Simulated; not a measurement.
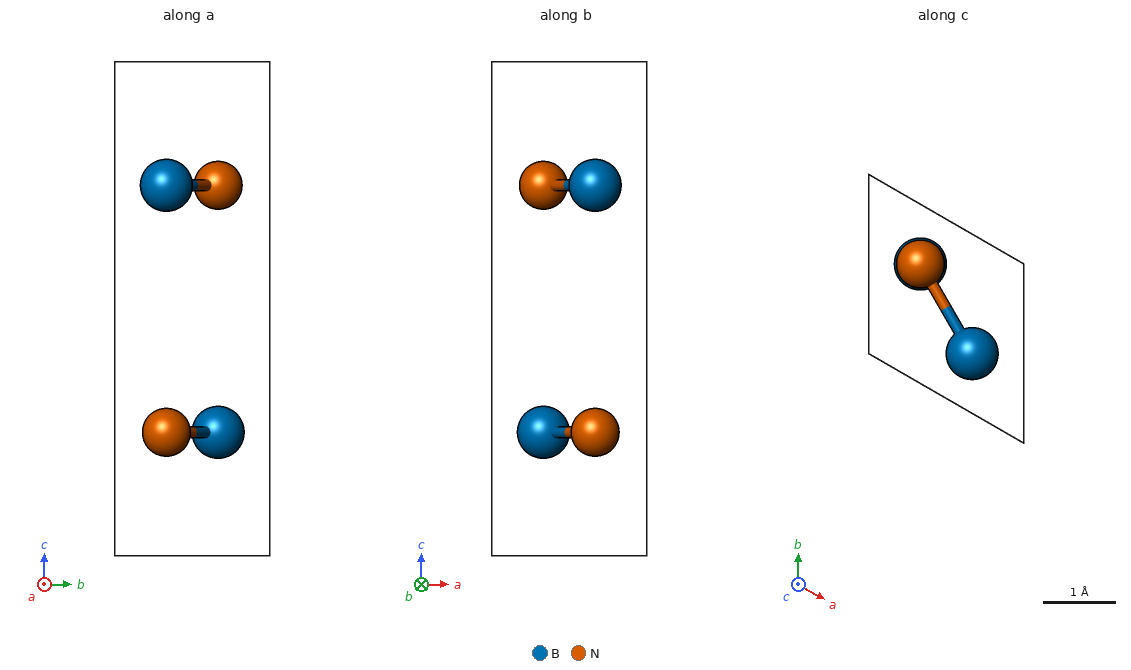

Drawn in the ball-and-stick manner and seen along the a axis, along the b axis and along the c axis. The frame is the conventional unit cell; atoms at its boundary are shown with their periodic copies.

Lattice parameters: a = 2.5008 Å, b = 2.5008 Å, c = 6.8931 Å, α = 90.000°, β = 90.000°, γ = 120.000°.

Question: Give the structure in the form of a CIF with its space group and independent sites.

Answer:
```cif
data_structure
_symmetry_space_group_name_H-M 'P 63/m m c'
_symmetry_Int_Tables_number 194
_cell_length_a 2.5008
_cell_length_b 2.5008
_cell_length_c 6.8931
_cell_angle_alpha 90.000
_cell_angle_beta 90.000
_cell_angle_gamma 120.000
_cell_volume 37.34
loop_
_atom_site_label
_atom_site_type_symbol
_atom_site_symmetry_multiplicity
_atom_site_Wyckoff_symbol
_atom_site_fract_x
_atom_site_fract_y
_atom_site_fract_z
_atom_site_occupancy
B1 B 2 c 0.3333 0.6667 0.2500 1
N1 N 2 d 0.6667 0.3333 0.2500 1
```

The cell started as a structure type filled with these elements by a generator (whether the compound takes this form wasn't checked). Earlier steps of the study may have refined or changed the cell and positions. It was the input of a calculation with the program.

Run time: the run behind this (4 atoms in its input) took 15 s of wall time on 2 threads of Arm Neoverse V1, with a peak memory of 0.32 GiB. The command was `dft run input.yaml --threads 2 --pin off --max-ram 3686MiB --backend cpu --events-out ev --progress --plain --runs-dir out`. The host was shared with other jobs. The program was a development build.
